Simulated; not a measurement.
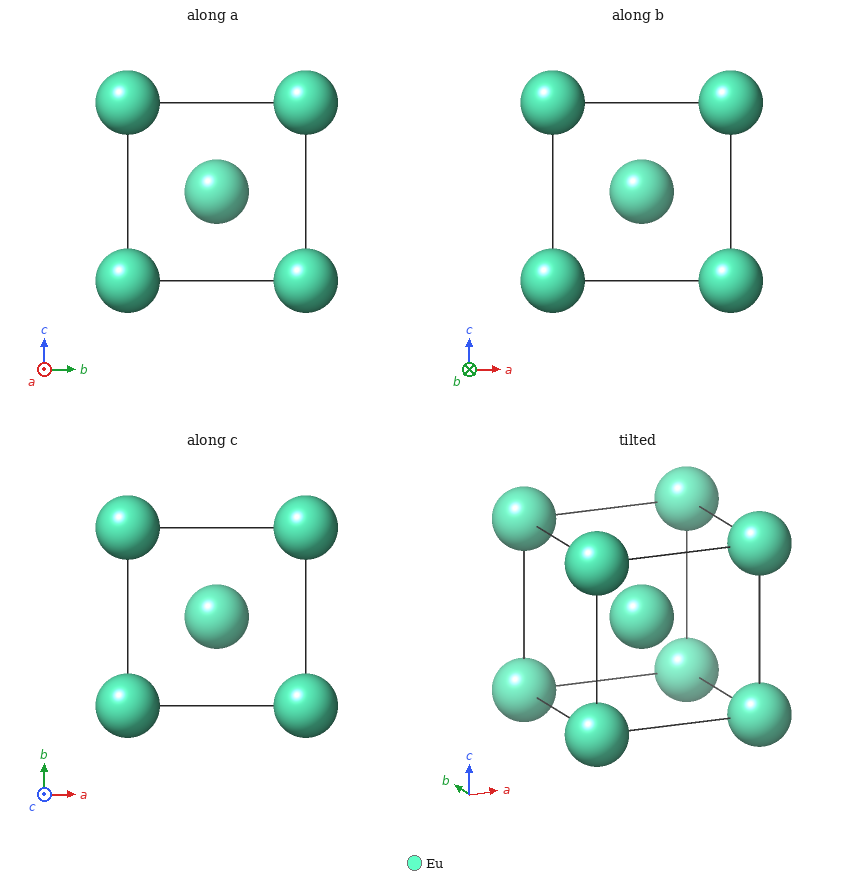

A spheres-only rendering, viewed along the a axis, along the b axis, along the c axis and slightly off an axis. Atoms at the boundary of the conventional unit cell (the box) are drawn once for each face, edge or corner they touch.

Lattice parameters: a = 4.435 Å, b = 4.435 Å, c = 4.435 Å, α = 90.00°, β = 90.00°, γ = 90.00°. Put a along x and b in the xy plane.

Q: Write the structure as a POSCAR file.

A:
```
Eu
1.0
     4.435    0.000    0.000
     0.000    4.435    0.000
     0.000    0.000    4.435
Eu
2
Direct
  0.0000 0.0000 0.0000
  0.5000 0.5000 0.5000
```

Starting structure: the standard structure of this element. The cell was then set to another volume. The program was used for an electronic-structure calculation on it.

Timing: a run of the PBE single point behind this took 8.4 s (wall time) on 2 threads (processor not recorded). The program was a development build.
